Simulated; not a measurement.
# Run report: Ir3O, geometry relaxation (part 2 of 2)

Continued. System: Ir3O (P6/mmm, 4 atoms in the cell). Method: DFT PBE, scalar-relativistic, plane waves, PAW, no spin polarisation; cutoff 420 eV, 12×12×12 k-mesh, Gaussian smearing of 0.1 eV. The structure was made by a generator, so it may or may not be a known phase.

Geometry of the input (Å; fractional positions):
```
4.3723  0.0000  0.0000
-2.1861  3.7865  0.0000
0.0000  0.0000  3.7364
Ir 0.0000  0.0000  0.5000
Ir 0.3333  0.6667  0.0000
Ir 0.6667  0.3333  0.0000
O  0.0000  0.0000  0.0000
```

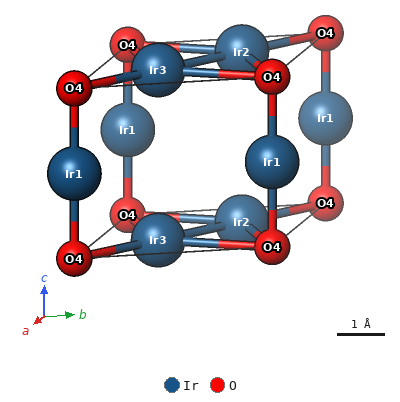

Figure 1. The geometry at step 2 of the log (ball-and-stick view of the cell of the calculation, seen slightly off an axis; atoms are numbered from 1 in the order of the input).

### What the program printed, continued
```
SCF iter   1: F=—  HF=-36365.764414 eV  |F-HF|=—  |Δ(HF+E_count)|=         —  Δρ=1.69e-4  dr2=3.22e-5  ethr=5.73e-8  ⟨swp⟩=2.0  Hψ=18833  notcnv=0
preconditioner: auto → Kerker (q_TF=auto, 2.691 Å⁻¹)  [metal: Δε(μ)=0.004 eV  Ē_g=7.365 eV  σ=0.100 eV  W_gap=0.02  n_scr=20 (ndim 8)  ℏωp=27.1 eV  f_vac=0.000  D(μ)=7.61/eV (n_scr^D=118)]
SCF iter   2: F=—  HF=-36365.763904 eV  |F-HF|=—  |Δ(HF+E_count)|=   5.10e-4  Δρ=9.20e-5  dr2=1.05e-5  ethr=5.64e-8  ⟨swp⟩=2.0  Hψ=6303  notcnv=0
SCF iter   3: F=—  HF=-36365.763903 eV  |F-HF|=—  |Δ(HF+E_count)|=   8.34e-7  Δρ=1.50e-5  dr2=9.03e-8  ethr=1.84e-8  ⟨swp⟩=1.4  Hψ=4714  notcnv=0
iter 4 did not close the SCF: its close was put off for the readings that it lacked (scf_convergence_deferred on its scf_iter line)
SCF iter   4: F=-36365.763903 eV  HF=-36365.763903 eV  |F-HF|=2.28e-8  |Δ(HF+E_count)|=   2.39e-8  Δρ=5.39e-6  dr2=2.94e-8  ethr=1.58e-10  ⟨swp⟩=2.0  Hψ=6862  notcnv=0
iter 5 did not close the SCF: its close was put off for the readings that it lacked (scf_convergence_deferred on its scf_iter line)
SCF iter   5: F=-36365.763903 eV  HF=-36365.763903 eV  |F-HF|=5.38e-9  |Δ(HF+E_count)|=   2.60e-9  Δρ=2.79e-6  dr2=6.82e-9  ethr=5.16e-11  ⟨swp⟩=1.0  Hψ=4655  notcnv=0
SCF iter   6: F=-36365.763903 eV  HF=-36365.763903 eV  |F-HF|=3.71e-10  |Δ(HF+E_count)|=  6.84e-10  Δρ=1.01e-6  dr2=5.00e-10  ethr=1.20e-11  ⟨swp⟩=5.5  Hψ=23704  notcnv=0
SCF 4 converged in 6 iterations: F = -36365.763903 eV  dr2 = 5.00e-10
relax step   4: F+E_penalty+E_count = -36365.76390275 eV  Δ(F+E_penalty+E_count) = +9.640e-6 eV  max|allowed force component| = 1.041e-17 eV/Å  Δτ_max = 0.0000 Å  P = -0.002 GPa  Ω = 61.973 Å³  energy of the carried Pulay correction = -1.720e-4 eV  (6 SCF iters, dr2 threshold 7.99e-8 eV, accepted)
Initial wavefunctions: pseudopotential atomic-orbital guess (no wavefunctions were taken with the density)
iter 1 solved again at ethr=1.98e-7 eV; its pass at ethr=3.10e-3 eV (dr2=1.13e-4 eV) is discarded
SCF iter   1: F=—  HF=-36365.764565 eV  |F-HF|=—  |Δ(HF+E_count)|=         —  Δρ=1.01e-4  dr2=3.67e-7  ethr=1.98e-7  ⟨swp⟩=3.0  Hψ=27322  notcnv=0
SCF iter   2: F=—  HF=-36365.764074 eV  |F-HF|=—  |Δ(HF+E_count)|=   4.91e-4  Δρ=5.00e-5  dr2=6.50e-8  ethr=6.43e-10  ⟨swp⟩=3.0  Hψ=9012  notcnv=0
SCF iter   3: F=—  HF=-36365.764079 eV  |F-HF|=—  |Δ(HF+E_count)|=   4.96e-6  Δρ=2.39e-5  dr2=1.78e-8  ethr=1.14e-10  ⟨swp⟩=1.0  Hψ=4655  notcnv=0
SCF iter   4: F=—  HF=-36365.764080 eV  |F-HF|=—  |Δ(HF+E_count)|=   1.44e-6  Δρ=8.97e-7  dr2=3.70e-10  ethr=3.13e-11  ⟨swp⟩=1.0  Hψ=4655  notcnv=0
SCF iter   5: F=—  HF=-36365.764080 eV  |F-HF|=—  |Δ(HF+E_count)|=  5.09e-11  Δρ=3.85e-7  dr2=6.76e-11  ethr=1.00e-12  ⟨swp⟩=1.4  Hψ=4776  notcnv=0
SCF iter   6: F=-36365.764080 eV  HF=-36365.764080 eV  |F-HF|=1.46e-11  |Δ(HF+E_count)|=    0.00e0  Δρ=1.45e-7  dr2=7.42e-12  ethr=1.00e-12  ⟨swp⟩=5.3  Hψ=19186  notcnv=0
SCF 5 converged in 6 iterations: F = -36365.764080 eV  dr2 = 7.42e-12
relax step   5: F+E_penalty+E_count = -36365.76408034 eV  Δ(F+E_penalty+E_count) = -1.776e-4 eV  max|allowed force component| = 1.041e-17 eV/Å  Δτ_max = 0.0000 Å  P = +0.002 GPa  Ω = 61.973 Å³  stress off target by 3.64e-3 GPa  SCF on the basis re-selected at this cell (its energy is not comparable with the rows above)  (6 SCF iters)
basis re-selected at this cell: Δ(F+E_penalty+E_count) = -1.776e-4 eV, ΔP = +0.004 GPa vs the last step (what re-selecting the basis moved, of the pressure what is left beyond the Pulay correction that the steps carried, after the strain that the cell walked since its last selection, with what the two solves' SCF thresholds leave and, on support functions, any second-order correction that the steps lacked; it is no measure of the basis error at this ecutwfc). This SCF's stress stands 3.64e-3 GPa from its target on what of the cell is left free (relax.cell.stress_tol is 5.00e-2 GPa) and its largest allowed force component is 1.04e-17 eV/Å (relax.f_tol is 1.00e-2 eV/Å): within both
SCF converged after 6 iterations
Free energy (F): -36365.764080 eV
Harris-Foulkes:  -36365.764080 eV  (|F-HF|=1.46e-11)
Internal energy: -36365.726012 eV  (E = F + TS)
E sigma→0 (E₀):  -36365.745046 eV
Entropy (-TS):   -0.038068 eV (-9.517 meV/atom)
Fermi energy:    17.578298 eV
--- Per-component energies (eV) ---
  E_band       = -590.752393
  E_kinetic    = 2039.357486
  E_local      = -4847.373828  (includes V_loc(G=0)·N_el)
  E_nonlocal   = 272.307455
  E_hartree    = 1831.437275
  E_xc         = -870.456788
  E_vxc        = -984.638535  (∫ρ·V_xc dr)
  E_paw        = -27829.657465  (= ΣΔE_a)
  E_vpaw       = -733.282060  (= ΣTr[D̂ρ^β])
  E_aug_tail   = 0.002568  (compensation charges beyond the density's cutoff)
  E_ewald      = -6961.342716
  E_smearing   = -0.038068  (= −TS)
  E_closure    = 0.000000  (closes the sum)
  Σ components = -36365.764080   (vs F -36365.764080, Δ=0.00e0)
--- Forces (eV/Å), atoms counted from 1 ---
  atom   1  Ir    -0.00000000     0.00000000     0.00000000
  atom   2  Ir     0.00000000     0.00000000     0.00000000
  atom   3  Ir    -0.00000000     0.00000000    -0.00000000
  atom   4  O      0.00000000    -0.00000000     0.00000000
  max |Σ_I F_I| component: 1.05e-30 eV/Å
--- Stress (GPa, compression-positive) ---
        0.003639      -0.000000      -0.000000
       -0.000000       0.003639      -0.000000
       -0.000000      -0.000000      -0.002104
  P = ⅓ Tr σ = 0.0017 GPa (0.017 kbar)
--- Band table (eV; the first three rows and the last of 133) ---
  k-point 0: bands = ["-74.8164", "-74.5899", "-74.5042", "-32.5232", "-31.8662", "-31.8662", "-31.3760", "-31.3760", "-31.2740", "-31.2740", "-31.1941", "-31.0666", "-4.4155", "10.0835", "10.0835", "10.6699", "11.3010", "13.7038", "14.2928", "14.2928", "14.3259", "14.3259", "14.6574", "14.6574", "15.5891", "15.5891", "16.3085", "17.5304", "17.5304", "17.9622", "17.9622", "18.5095", "23.2957", "24.6392", "25.3516"]
  k-point 1: bands = ["-74.8164", "-74.5899", "-74.5042", "-32.5249", "-31.8661", "-31.8661", "-31.3744", "-31.3744", "-31.2754", "-31.2754", "-31.1949", "-31.0671", "-4.3463", "9.9850", "9.9850", "10.7213", "10.9305", "13.7220", "14.1975", "14.1975", "14.4518", "14.4518", "14.6264", "14.6264", "15.7782", "15.7782", "16.3849", "17.5349", "17.5349", "17.9466", "17.9466", "18.6462", "22.8160", "25.3321", "25.3321"]
  k-point 2: bands = ["-74.8164", "-74.5899", "-74.5042", "-32.5294", "-31.8660", "-31.8660", "-31.3697", "-31.3697", "-31.2797", "-31.2797", "-31.1969", "-31.0684", "-4.1501", "9.7439", "9.7439", "9.9226", "11.0140", "13.7528", "13.9122", "13.9122", "14.6068", "14.6068", "14.8612", "14.8612", "16.1659", "16.1659", "16.6029", "17.5303", "17.5303", "17.9246", "17.9246", "18.6543", "22.5471", "25.2748", "25.2748"]
  k-point 132: bands = ["-74.8164", "-74.5471", "-74.5471", "-32.5561", "-31.9223", "-31.5892", "-31.5892", "-31.3503", "-31.3503", "-31.2390", "-31.1305", "-31.1305", "-3.0956", "6.7976", "9.1034", "9.1034", "12.7207", "12.8188", "13.4754", "13.4754", "14.4624", "14.4624", "15.5744", "15.5744", "16.7267", "16.7267", "17.5567", "18.4700", "18.4700", "18.5240", "18.9719", "20.8932", "20.8932", "21.3832", "21.3832"]
--- Relaxed structure (4 steps of the walk, 4 accepted, 1 SCFs on fresh bases) ---
  F+E_penalty+E_count = -36365.76408034 eV   max|allowed force component| = 1.041e-17 eV/Å   (the final SCF, on the basis selected at the relaxed cell)
  cell:  # Å, volume = 61.9734 Å³
    - [4.380184591385792, -1.6057705281713375e-33, -5.535916075021627e-33]
    - [-2.190092295692896, 3.7933511294052566, 1.90745271240026e-33]
    - [-4.7914213378795885e-33, -8.491126421558765e-34, 3.7298390236672665]
  atoms:
    - { symbol: Ir, position: [2.9892008582145466e-36, 9.304979963856101e-36, 0.5] }
    - { symbol: Ir, position: [0.33333333333333326, 0.6666666666666666, -8.059777597380735e-36] }
    - { symbol: Ir, position: [0.6666666666666666, 0.33333333333333326, 1.8786703254599348e-35] }
    - { symbol: O, position: [5.6639455001492354e-36, 4.304795001072195e-37, -3.9772248646948206e-36] }
```

### Trajectory as extended XYZ (Å, eV, eV/Å), 5 frames, from step=1 to step=5
```
4
Lattice="4.3723 0.0000 0.0000 -2.1861 3.7865 0.0000 0.0000 0.0000 3.7364" Properties=species:S:1:pos:R:3:forces:R:3 step=1 energy=-36365.76355 pressure_GPa=0.29
Ir    0.0000    0.0000    1.8682    0.0000   0.0000   0.0000
Ir    0.0000    2.5243    0.0000    0.0000   0.0000   0.0000
Ir    2.1861    1.2622    0.0000    0.0000   0.0000   0.0000
O     0.0000    0.0000    0.0000    0.0000   0.0000   0.0000
4
Lattice="4.3819 0.0000 0.0000 -2.1909 3.7948 0.0000 0.0000 0.0000 3.7344" Properties=species:S:1:pos:R:3:forces:R:3 step=2 energy=-36365.76352 pressure_GPa=-0.44
Ir    0.0000    0.0000    1.8672    0.0000   0.0000   0.0000
Ir    0.0000    2.5299    0.0000    0.0000   0.0000   0.0000
Ir    2.1909    1.2649    0.0000    0.0000   0.0000   0.0000
O     0.0000    0.0000    0.0000    0.0000   0.0000   0.0000
4
Lattice="4.3805 0.0000 0.0000 -2.1903 3.7936 0.0000 0.0000 0.0000 3.7282" Properties=species:S:1:pos:R:3:forces:R:3 step=3 energy=-36365.76391 pressure_GPa=0.07
Ir    0.0000    0.0000    1.8641    0.0000   0.0000   0.0000
Ir    0.0000    2.5291    0.0000    0.0000   0.0000   0.0000
Ir    2.1903    1.2645    0.0000    0.0000   0.0000   0.0000
O     0.0000    0.0000    0.0000    0.0000   0.0000   0.0000
4
Lattice="4.3802 0.0000 0.0000 -2.1901 3.7934 0.0000 0.0000 0.0000 3.7298" Properties=species:S:1:pos:R:3:forces:R:3 step=4 energy=-36365.76390 pressure_GPa=-0.00
Ir    0.0000    0.0000    1.8649    0.0000   0.0000   0.0000
Ir    0.0000    2.5289    0.0000    0.0000   0.0000   0.0000
Ir    2.1901    1.2645    0.0000    0.0000   0.0000   0.0000
O     0.0000    0.0000    0.0000    0.0000   0.0000   0.0000
4
Lattice="4.3802 0.0000 0.0000 -2.1901 3.7934 0.0000 0.0000 0.0000 3.7298" Properties=species:S:1:pos:R:3:forces:R:3 step=5 energy=-36365.76408 pressure_GPa=0.00
Ir    0.0000    0.0000    1.8649    0.0000   0.0000   0.0000
Ir    0.0000    2.5289    0.0000    0.0000   0.0000   0.0000
Ir    2.1901    1.2645    0.0000    0.0000   0.0000   0.0000
O     0.0000    0.0000    0.0000    0.0000   0.0000   0.0000
```

### Key numbers

```json
{"quantity": "outcome", "value": "converged"}
{"quantity": "space group (tolerance 0.01 Å)", "value": "P6/mmm (191)"}
{"quantity": "electrons treated", "value": "57"}
{"quantity": "free energy", "value": "−36365.7641 eV"}
{"quantity": "Fermi energy", "value": "17.578 eV"}
{"quantity": "gap on the k-point mesh", "value": "none (metallic)"}
{"quantity": "pressure", "value": "0.00 GPa"}
{"quantity": "final volume", "value": "61.97 Å³"}
{"quantity": "largest force (length of the vector) at the end", "value": "under 0.001 eV/Å"}
{"quantity": "final cell", "value": "a = 4.380 Å, b = 4.380 Å, c = 3.730 Å, α = 90.00°, β = 90.00°, γ = 120.00°"}
{"quantity": "hardware", "value": "1 thread of Arm Neoverse V1, 24 GiB of memory available, shared host"}
{"quantity": "wall time", "value": "77 s"}
{"quantity": "peak memory", "value": "0.48 GiB"}
```

### Notes

Spin–orbit coupling is left out, which matters for Ir. The cell holds an odd number of electrons but the run has no spin polarisation.
